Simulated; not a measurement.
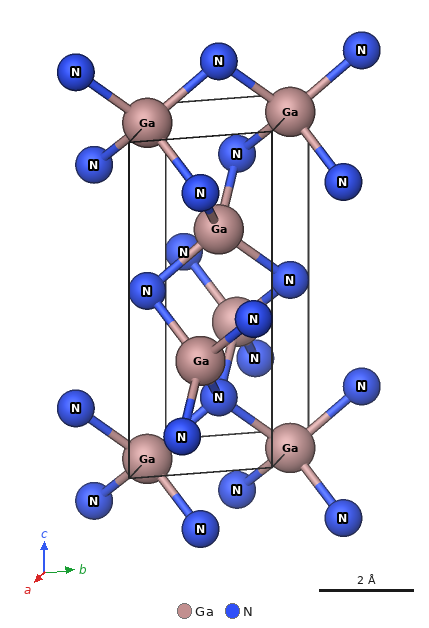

Shown here is a ball-and-stick view of the crystal, taken slightly off an axis. The outline marks the conventional unit cell. Some neighbours outside the box are added. Cell: a = 3.16 Å, b = 3.16 Å, c = 7.44 Å, α = 90.00°, β = 90.00°, γ = 120.00°.

Origin of the cell: a structure type filled with these elements by a generator (whether the compound takes this form wasn't checked). Earlier steps of the study may have refined or changed the cell and positions. It went into a calculation with the program.

### Describe the crystal.

Composition: GaN. The symmetry is that of P6_422 (No. 181), on a primitive hexagonal lattice. The cell holds 6 atoms (3 Ga, 3 N), Z = 3. The Ga atoms are each bonded to four N at about 2.0 Å. The neighbours of N are four Ga at about 2.0 Å. The bonds build a three-dimensional framework.

Level of theory: DFT PBE, scalar-relativistic, plane waves, PAW. Settings were plane waves to 420 eV, Brillouin-zone sampling on a 12×12×4 mesh, Gaussian smearing of 0.02 eV, no spin polarisation.

### How large a gap does the method give, if there is one?

A semiconductor at this level, with a gap of 1.20 eV, direct.

### What net charge does each kind of atom have (Bader)?

Ga +1.52 e; N -1.52 e.

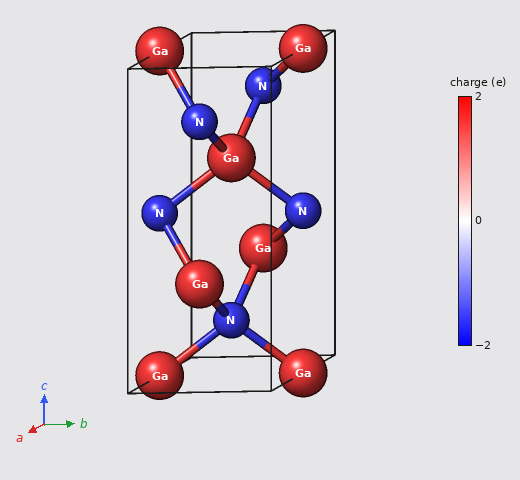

The atoms coloured by those charges. The run's cell of 6 atoms is drawn.

### Does this geometry sit at a stationary point of the energy?

Yes. All forces vanish to within 0.01 eV/Å. The pressure is 0.0 GPa, close to zero.

The PBE single point behind this (6 atoms in its input) took 2 min on one thread of Arm Neoverse V1, with a peak memory of 0.47 GiB. Command: `dft run input.yaml --threads 1 --pin off --max-ram 2560MiB --backend cpu --events-out ev --progress --plain --runs-dir out`. The host was shared, and the program was a development build.
